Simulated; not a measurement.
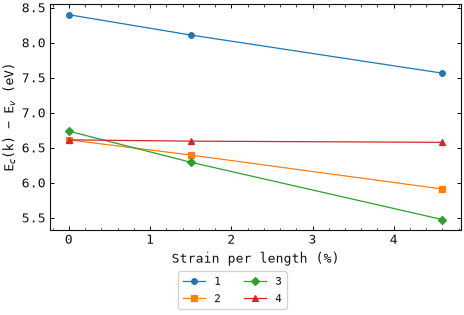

Lowest conduction level at each named k point, counted from the valence-band top at Γ. The curves are numbered.

System: wurtzite BN, space group P6_3mc, 4 atoms in the cell, relaxed with r2SCAN; unstrained, a = 2.544 Å, c = 4.208 Å (hexagonal axes). The cell is strained along x with the other two lengths held, and the atoms are relaxed again with r2SCAN. Points keep the names of the unstrained cell; those that the strain makes unlike carry their reduced coordinates. Level of theory: PBE, built-in PAW set, no spin polarisation, no spin-orbit coupling, 12×12×6 k mesh, 420 eV cutoff, Fermi-Dirac smearing of 0.02 eV.

### Which curve belongs to which k point: L (0 ½ ½), L (½ ½ ½)/(½ 0 ½), M (0 ½ 0) and Γ?

1 is Γ; 2 is L (0 ½ ½); 3 is M (0 ½ 0); 4 is L (½ ½ ½)/(½ 0 ½). M (0 ½ 0) falls by 1.27 eV, L (0 ½ ½) falls by 0.70 eV, L (½ ½ ½)/(½ 0 ½) falls by 0.03 eV and Γ falls by 0.84 eV.

### How does the strain split the L points of the conduction band?

Unstrained, the L points are equivalent. At +4.6 % the lowest conduction level is 5.91 eV at L (0 ½ ½) and 6.58 eV at L (½ ½ ½)/(½ 0 ½) above the valence top, a splitting of 0.67 eV, or 145 meV for each 1 % of strain on average.

The smallest gap over all k points computed is 5.21, 5.21 and 5.22 eV in turn; it lies up to 1.40 eV under the lowest value plotted. The strain splits the twofold valence top at Γ, and levels count from its highest part. LDA, GGA and most meta-GGA functionals understate gaps. The usual form of BN is layered hexagonal.

Cost: 3 timed runs behind this (PBE single point; inputs of 4 atoms) needed 2.2 to 6.1 s of wall time each, on 4 threads of Intel Xeon at 2.5 GHz (Skylake/Cascade Lake), where recorded. Launch command of the longest: `dft run input.yaml --threads 4 --pin off --max-ram 4608MiB --backend cpu --events-out ev --progress --plain --runs-dir out`. Some hosts were shared, and the program was a development build.
